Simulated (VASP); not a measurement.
Consider B₉PdN₉ (slab).

Input file:

```
PREC = Accurate
ENCUT = 520
EDIFF = 1E-7
ISMEAR = -1
SIGMA = 0.02
LREAL = Auto
LASPH = T
NELM = 100
ALGO = Fast
ISIF = 2
LWAVE = F
LCHARG = T
GGA = PE
LELF = T
LVHAR = T
NBANDS = 56
```

Launched as:

```sh
cat potpaw_PBE.64/B/POTCAR potpaw_PBE.64/N/POTCAR potpaw_PBE.64/Pd/POTCAR > POTCAR
mpirun -np 1 vasp_std > vasp.out
```

All numbers below come from Kohn-Sham DFT of a periodic cell, PBE, VASP PAW PBE potentials, recommended in VASP 6.6.1.

Q: What will maps of the valence pseudo-density and electron localisation function show?

A: B–N (1.45 Å): ρ is about 1.8 e/Å³ halfway; the ELF peaks at about 0.95 between the atoms: a shared but strongly polarised pair.
Pd–N (2.13 Å): ρ at the midpoint is about 0.58 e/Å³; the ELF peaks at about 0.75 in the valence shell of N, 0.6 Å from its nucleus, and is about 0.20 at the midpoint.

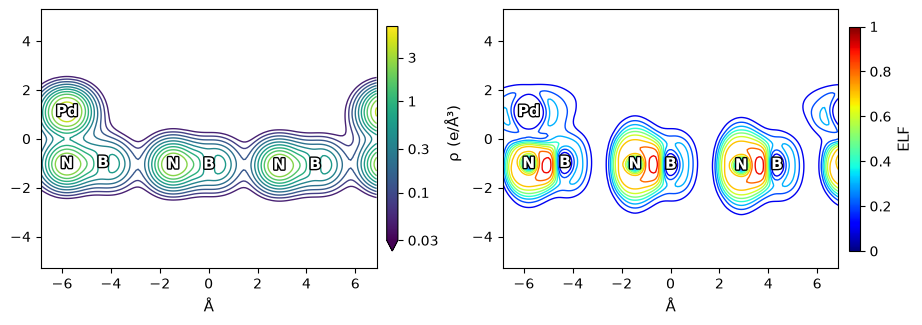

Computed valence pseudo-density and electron localisation function on the (110) plane of the calculation cell, a cut from vacuum to vacuum, in this order. 

In a PAW calculation such maps are meaningful between the atoms, not at the nuclei.

The PBE single point behind this (19 atoms in its input) took 2.4 min of wall time on one MPI rank of Intel Xeon 6975P-C (Granite Rapids). The host was shared with other jobs, which can slow a run.
